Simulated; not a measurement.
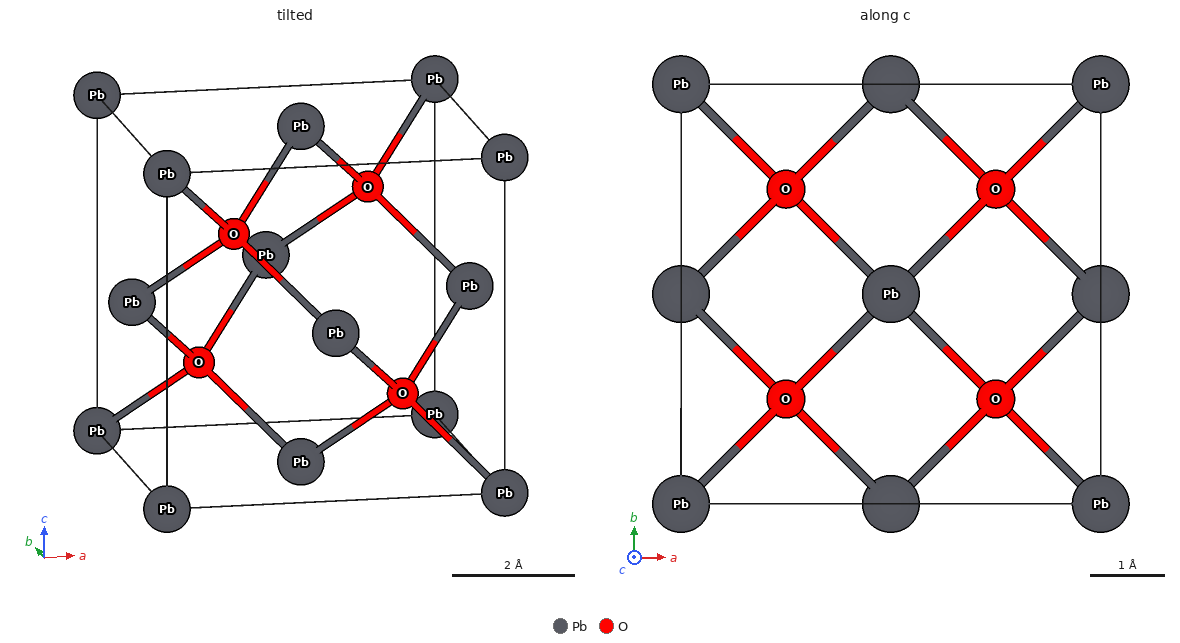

Drawn in the ball-and-stick manner and seen slightly off an axis and along the c axis. The conventional unit cell is outlined; an atom on or near a face, edge or corner is repeated at each equivalent position.

PbO, zinc blende (sphalerite type), space group F-43m (No. 216), a = 5.684 Å, b = 5.684 Å, c = 5.684 Å, α = 90.00°, β = 90.00°, γ = 90.00°. The model was built from a structure type filled with these elements by a generator (whether the compound takes this form wasn't checked). The cell was then strained or its atoms displaced on purpose. It was run through an electronic-structure code as a DFT input.

This one geometry was computed with an electronic-structure code (DFT, plane waves, PAW) at three levels of theory: HSE06, r2SCAN and PBE. It was relaxed with r2SCAN and then strained.

Which level gives the highest pressure at this volume, and what does that say about its equilibrium volume?

Highest: PBE (-0.6 GPa), which points to the largest equilibrium volume. Lowest, with the smallest volume: HSE06 (-2.6 GPa) and r2SCAN (-2.9 GPa). Levels within 0.5 GPa of each other can't be told apart.

How does the band gap change with the level of theory?

PBE: a gap of 0.55 eV, indirect; r2SCAN: a gap of 0.74 eV, indirect; HSE06: a gap of 1.19 eV, indirect.

Collect the results in a table.

| level | cutoff (eV) | k-mesh of the run's cell | gap (eV) | pressure (GPa) |
| --- | --- | --- | --- | --- |
| HSE06 | 420 | 6×6×6 | 1.19 | -2.6 |
| r2SCAN | 500 | 8×8×8 | 0.74 | -2.9 |
| PBE | 420 | 8×8×8 | 0.55 | -0.6 |

Gaps are taken on the k-mesh, the band path or extra points of each run.

Wall times with 2 atoms in the input: PBE single point, 0.49 s; r2SCAN single point, 0.92 s; HSE06 single point, 19 s. They ran on 4 threads of Intel Xeon 6975P-C (Granite Rapids). Launch command: `dft run input.yaml --threads 4 --pin off --max-ram 3686MiB --backend cpu --events-out ev --progress --plain --runs-dir out`. The times give a sense of scale, and aren't a controlled comparison. The hosts were shared, and the program was a development build.
